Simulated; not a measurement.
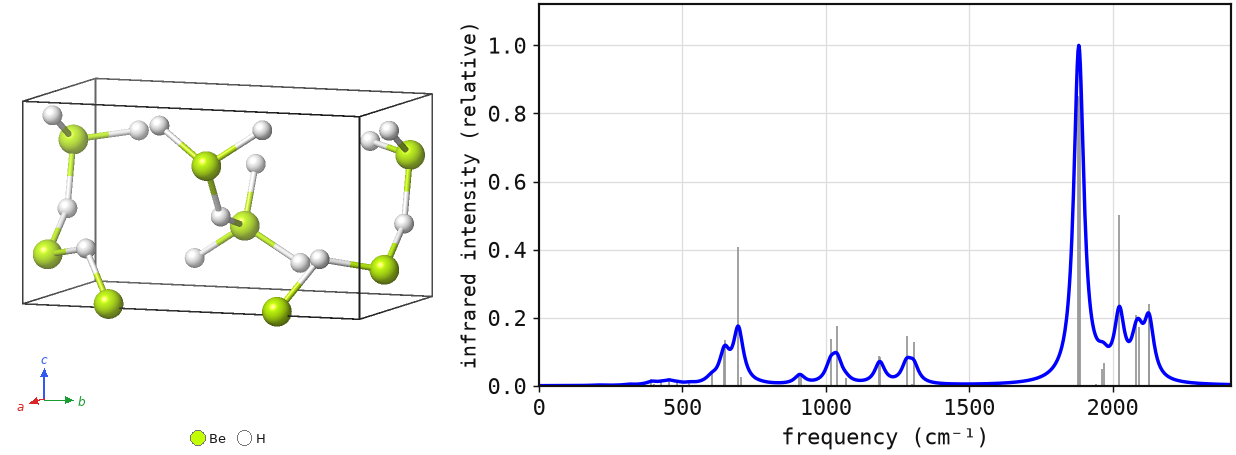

Plotted: infrared spectrum of the zone-centre phonons for BeH₂, space group Pm (No. 6) (cell built by us, not taken from a database). Lines are broadened by Lorentzians of 41 cm⁻¹ full width; the spectrum is scaled to its strongest line. These are zero-field (TO) frequencies; inactive modes don't show. The conventional cell is drawn beside the plot.

Starting cell:
```yaml
crystal:
  lattice:
    - [4.31308, 0.00000, 0.00083]
    - [0.00000, 7.61954, 0.00000]
    - [-0.00140, 0.00000, 4.31150]
  atoms:
    - { symbol: Be, position: [0.01568, 0.75001, 0.97765] }
    - { symbol: Be, position: [0.01568, 0.24999, 0.97765] }
    - { symbol: Be, position: [0.73301, 0.00000, 0.30419] }
    - { symbol: Be, position: [0.20585, 0.00000, 0.65826] }
    - { symbol: Be, position: [0.34022, 0.50000, 0.26303] }
    - { symbol: Be, position: [0.69439, 0.50000, 0.79084] }
    - { symbol: H, position: [0.76989, 0.84357, 0.12840] }
    - { symbol: H, position: [0.26682, 0.84671, 0.83915] }
    - { symbol: H, position: [0.16511, 0.65687, 0.22566] }
    - { symbol: H, position: [0.87578, 0.65278, 0.72856] }
    - { symbol: H, position: [0.76989, 0.15643, 0.12840] }
    - { symbol: H, position: [0.26682, 0.15329, 0.83915] }
    - { symbol: H, position: [0.16511, 0.34313, 0.22566] }
    - { symbol: H, position: [0.87578, 0.34722, 0.72856] }
    - { symbol: H, position: [0.88492, 0.00000, 0.59230] }
    - { symbol: H, position: [0.40313, 0.00000, 0.38663] }
    - { symbol: H, position: [0.42282, 0.50000, 0.59331] }
    - { symbol: H, position: [0.62850, 0.50000, 0.11163] }
```

Method: infrared-active and silent optical phonons at the zone centre of an insulator with atoms at rest in the given cell, intensity summed over the level, zero macroscopic field, imaginary frequencies are negative; PAW. Level: PBE, no spin polarisation.

wave cutoff 420 eV; k mesh 6×4×6; occupations fixed; pressure 0 GPa.

> Which are the strongest infrared lines?

The strongest infrared line is at 1885.0 cm⁻¹, followed by 1879.1 (85 % of it), 1882.2 (85 % of it) and 2023.9 (50 % of it).

Run time: the PBE phonon run behind this needed 14 min of wall time on one thread of Arm Neoverse V1, with a peak memory of 1.3 GiB. Command: `dft run input.yaml --threads 1 --pin off --max-ram 2560MiB --backend cpu --events-out ev --progress --plain --runs-dir out`. The host was shared, and the program was a development build.
